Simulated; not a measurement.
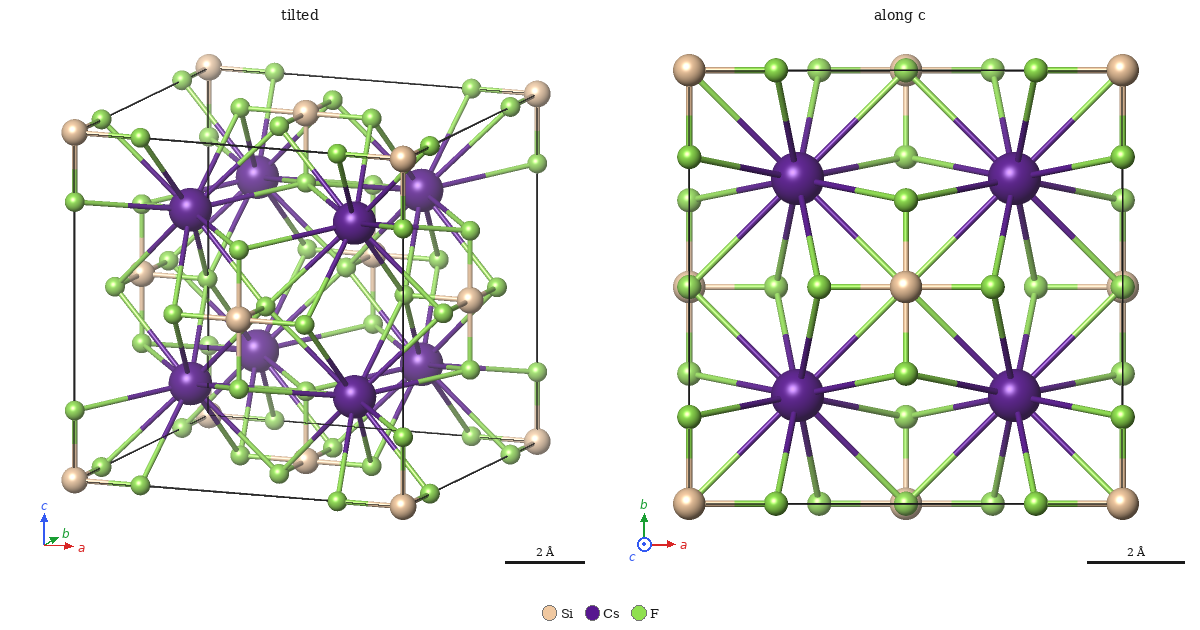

This ball-and-stick model is shown slightly off an axis and along the c axis. The frame is the conventional unit cell; atoms at its boundary are shown with their periodic copies. Cell: a = 8.99 Å, b = 8.99 Å, c = 8.99 Å, α = 90.00°, β = 90.00°, γ = 90.00°.

The model is a generated cell, made by putting these elements into a known structure type (the compound may or may not exist in this form); its atoms and cell weren't optimised. An electronic-structure calculation with the program was run on it.

Question: Summary of the structure:

Answer: The material is Cs$_{2}$SiF$_{6}$. The lattice is face-centred cubic and the space group Fm-3m (No. 225). Cell content: 8 Cs, 4 Si, 24 F, that is 4 formula units. The Si atoms are each bonded to six F in an octahedral arrangement at about 1.8 Å. Each Cs atom is coordinated by twelve F at about 3.2 Å. F bonds to four Cs and one Si in a distorted square pyramidal arrangement (about 3.2 Å to Cs, 1.8 Å to Si). With all bonds counted the structure is a three-dimensional framework. Leaving out the bonds to Cs, what remains is separate SiF6 groups.

Level of theory and settings: DFT, PAW plane waves, HSE06, plane-wave cutoff 420 eV, k-points about 0.61 Å⁻¹ apart, Fermi-Dirac smearing of 0.1 eV, no spin polarisation.

Question: What is the electronic character?

Answer: An insulator at this level, with a gap of 9.02 eV on the k-mesh.

Question: What charge does Bader's analysis assign to each element?

Answer: Cs +0.95 e; Si +3.33 e; F -0.87 e.

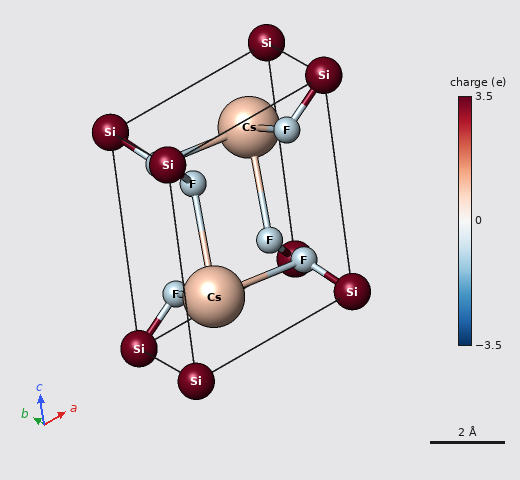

The atoms coloured by those charges. The run's cell of 9 atoms is drawn, so axes and origin can differ from the first picture.

Question: Does the calculation find this structure at rest?

Answer: No. The largest force is 2.24 eV/Å, on F. The pressure is -6.4 GPa, so the cell would contract.

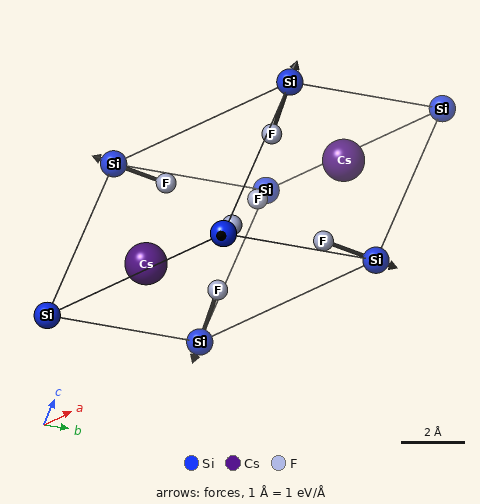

The forces as arrows. The run's cell of 9 atoms is drawn, so axes and origin can differ from the first picture.

Time and hardware: the run behind this (9 atoms in its input) needed 26 s of wall time on 2 threads (processor not recorded). The program was a development build.
